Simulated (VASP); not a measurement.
Input of the run:

INCAR:
```
ENCUT = 520.000000
SIGMA = 0.020000
EDIFF = 1.00e-07
GGA = PE
PREC = Accurate
IBRION = -1
ISIF = 2
ISMEAR = -1
NBANDS = 20
NELM = 120
NSW = 0
LASPH = .TRUE.
LCHARG = .TRUE.
LELF = .TRUE.
LWAVE = .FALSE.
LREAL = .FALSE.
```

KPOINTS:
```
KPOINTS created by Atomic Simulation Environment
0
Gamma
10 10 10
0 0 0
```

POSCAR:
```
Mo Se
 1.0000000000000000
     1.6192533148910147    0.9348763372218545    6.5331238605023847
    -1.6192533148910147    0.9348763372218545    6.5331238605023847
     0.0000000000000000   -1.8697526744937085    6.5331238604952295
 Mo  Se
   1   2
Cartesian
  0.0000000000000000  0.0000000000000013 -0.0005152311823663
  0.0000000000000000 -0.0000000000209491  8.2118317028617032
 -0.0000000000000000 -0.0000000000123853  4.8549312519339098
```

Run as:
```bash
mpirun -np 1 vasp_std
```

System: MoSe₂, space group R3m (No. 160), 3 atoms in the cell, 3R (MoS2) bulk type, biaxial (xy) strain −2.1%.

Computed with VASP: DFT, PBE, plane waves, PAW, 10×10×10 k mesh, 520 eV cutoff, Fermi-Dirac smearing of 0.02 eV.

Predict the main features of the density of states.

There is a gap; over the k points computed it is 0.93 eV (indirect; the smallest direct gap is 1.68 eV). The upper group of valence states starts about 6.4 eV under the valence-band top, with a gap beneath it; it holds about 14 electrons a cell.

The cell is at 7 GPa in this functional.

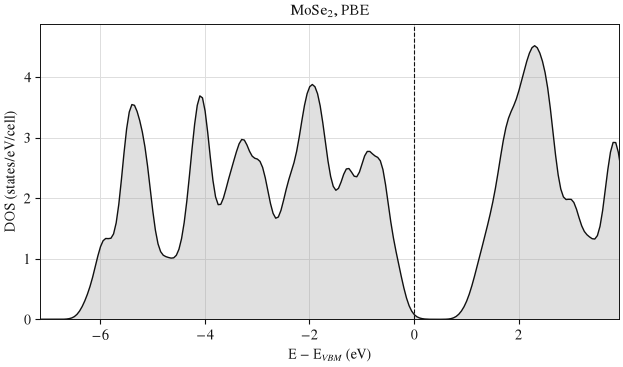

Density of states. Energies are counted from the top of the valence band. The curve is built from the levels of the k mesh with Gaussians 0.3 eV wide, which also blur the band edges.

The PBE single point behind this (3 atoms in its input) took 10 min on one MPI rank of Intel Xeon Platinum 8488C. The host was shared with other jobs, which can slow a run.
